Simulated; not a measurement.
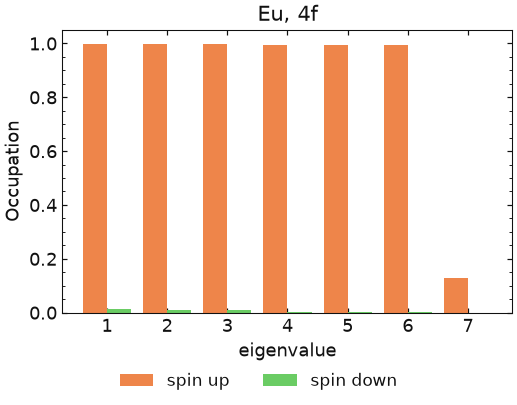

Eigenvalues of the local occupation matrix of the f shell (Löwdin-orthogonalised atomic projectors).

Structure: KEuS2, space group R-3m, 4 atoms in the cell, NaFeO2 type.

DFT PBE+U, scalar-relativistic, plane waves, PAW, Ueff = 7 eV on Eu f, spin-polarised, 8×8×8 k mesh, 420 eV cutoff.

> What configuration do these occupations show?

Counting eigenvalues over 0.6 as filled, Eu has 6 filled f states (f⁶), 6 up and 0 down; the eigenvalues sum to 6.1. The small eigenvalues come from mixing with neighbours' orbitals.

The atoms aren't at rest in this cell (largest force 0.3 eV/Å), so the relaxed material can differ. Spin-orbit coupling is left out, which matters for Eu. Open shells can settle in several states, and this one need not be the lowest.

Cost: the PBE+U single point behind this (4 atoms in its input) needed 4.3 s of wall time on 4 threads of Intel Xeon 6975P-C (Granite Rapids), with a peak memory of 0.83 GiB. The host was shared, and the program was a development build.
